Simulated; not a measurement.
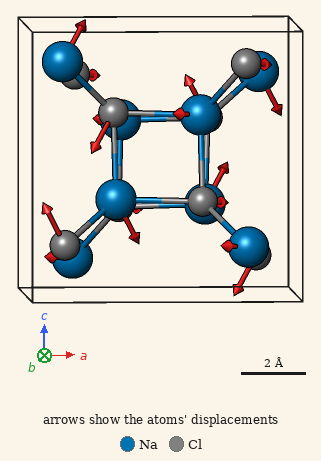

The lowest optical mode of a crystal of NaCl (a generated structure), space group I-43m (No. 217), at the zone centre. Displacements are drawn as red arrows; their common scale and sign are arbitrary. The picture is a ball-and-stick view of the conventional cell (2 times the calculation's cell), seen from a free direction. Lengths and directions refer to the drawn axes.

Level of theory: DFT PBE, scalar-relativistic, plane waves, PAW. Settings: plane-wave cutoff 420 eV; k-point mesh 4 × 4 × 4; occupations fixed; no spin polarisation.

Frequencies are those without the non-analytic (LO–TO) term.

**Is the structure stable against all modes at this point?**

Yes: this softest mode has a real frequency, and so have all others here. That speaks for this wave vector alone: the rest of the zone isn't judged here. This is the T₁ mode (triply degenerate; one member of the set is drawn) at 70 cm⁻¹, the lowest optical level, silent by symmetry (neither infrared- nor Raman-active). Atoms of one kind move against one another, with no net shift of any sublattice; the Cl–Na bond lengths don't change to first order, so for these it is a bending, tilting or sliding motion; the kinetic energy is shared as Cl 64 %, Na 36 %.

The PBE phonon run behind this needed 3.7 min on one thread of Arm Neoverse V1, with a peak memory of 1.4 GiB. Command: `dft run input.yaml --threads 1 --pin off --max-ram 2560MiB --backend cpu --events-out ev --progress --plain --runs-dir out`. The host was shared, so the time is rough. The program was a development build.
